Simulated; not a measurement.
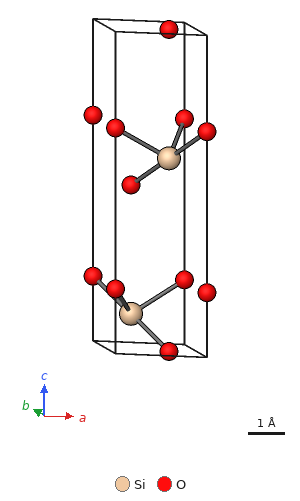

Normal modes of a crystal of SiO2 (a generated structure), space group P6₃mc (No. 186), at the zone centre. The picture is a ball-and-stick view of the cell of the calculation, seen slightly off an axis.

Level of theory: DFT PBE+D3(BJ), scalar-relativistic, plane waves, PAW. Settings: plane-wave cutoff 420 eV; k-point mesh 12 × 12 × 4; occupations fixed; no spin polarisation.

Frequencies are those without the non-analytic (LO–TO) term.

Q: Which optical modes does it have, at what frequencies, and is it stable there?

A: The calculation's cell holds 6 atoms, so there are 15 optical modes, in 9 levels when close ones are counted together. No level is unstable.

| level | symmetry | frequency (cm⁻¹) | activity |
| --- | --- | --- | --- |
| 1 | E₂ | 34 | Raman-active |
| 2 | B₁ | 83 | silent |
| 3 | E₂ | 537 | Raman-active |
| 4 | E₁ | 539 | infrared- and Raman-active |
| 5 | 4-fold | 556 | not assigned |
| 6 | B₁ | 686 | silent |
| 7 | A₁ | 693 | infrared- and Raman-active |
| 8 | A₁ | 836 | infrared- and Raman-active |
| 9 | B₁ | 943 | silent |

The modes drawn as arrows (one member of each degenerate set), 6 of the levels:

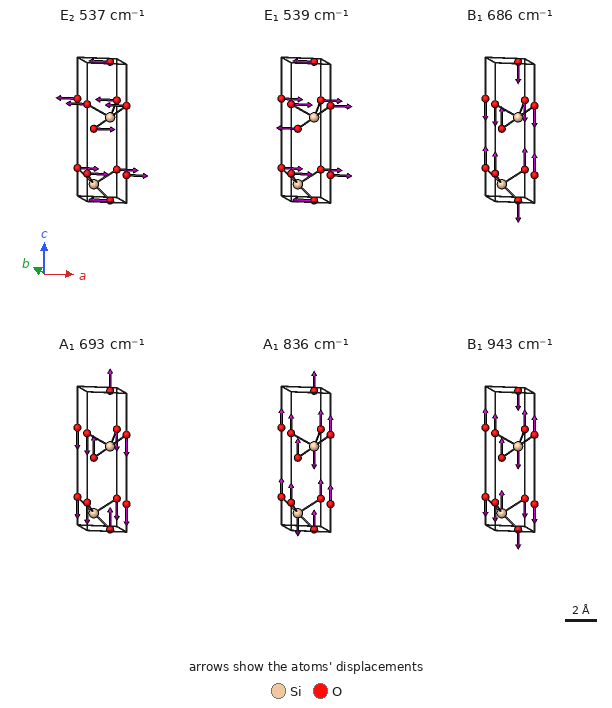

The PBE+D3(BJ) phonon run behind this took 9.4 min of wall time on one thread of Intel Xeon Platinum 8488C (Sapphire Rapids), with a peak memory of 1.2 GiB. Command: `dft run input.yaml --threads 1 --pin off --max-ram 2560MiB --backend cpu --events-out ev --progress --plain --runs-dir out`. The host was shared, so the time is rough. The program was a development build.
